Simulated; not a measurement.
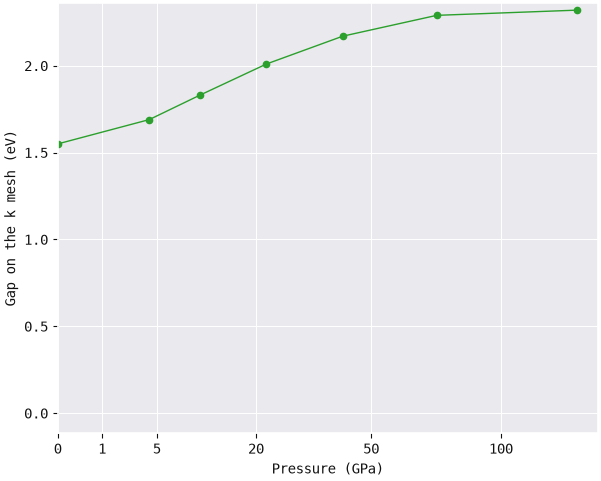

Smallest gap on the k mesh (the pressure axis goes as the square root).

System: zincblende CdS, space group F-43m, 2 atoms in the primitive cell; at the first point, cubic a = 5.878 Å, relaxed at zero pressure beforehand. The cell is squeezed uniformly and kept in this structure, whether or not it stays the stable one. r2SCAN, all-electron LAPW, no spin polarisation, no spin-orbit coupling, 13×13×13 k mesh, Fermi-Dirac smearing of 0.1 eV.

How does the gap change along the series?

The gap grows from 1.55 eV at 0 GPa to 2.32 eV at 137 GPa.

| pressure | gap (eV) | V/V0 |
| --- | --- | --- |
| 0 GPa | 1.55 | 1.00 |
| 4 GPa | 1.69 | 0.94 |
| 10 GPa | 1.83 | 0.88 |
| 22 GPa | 2.01 | 0.80 |
| 41 GPa | 2.17 | 0.72 |
| 73 GPa | 2.29 | 0.64 |
| 137 GPa | 2.32 | 0.55 |

LDA, GGA and most meta-GGA functionals understate gaps. The usual form of CdS is wurtzite, though both occur. A mesh with an odd division misses points of the zone boundary, where band edges can lie.

Timing: 7 timed runs behind this (inputs of 2 atoms) took 69 to 96 s of wall time each (median 82 s), on one thread of Intel Xeon at 2.5 GHz (Skylake/Cascade Lake). The hosts were shared with other jobs. The program was a development build.
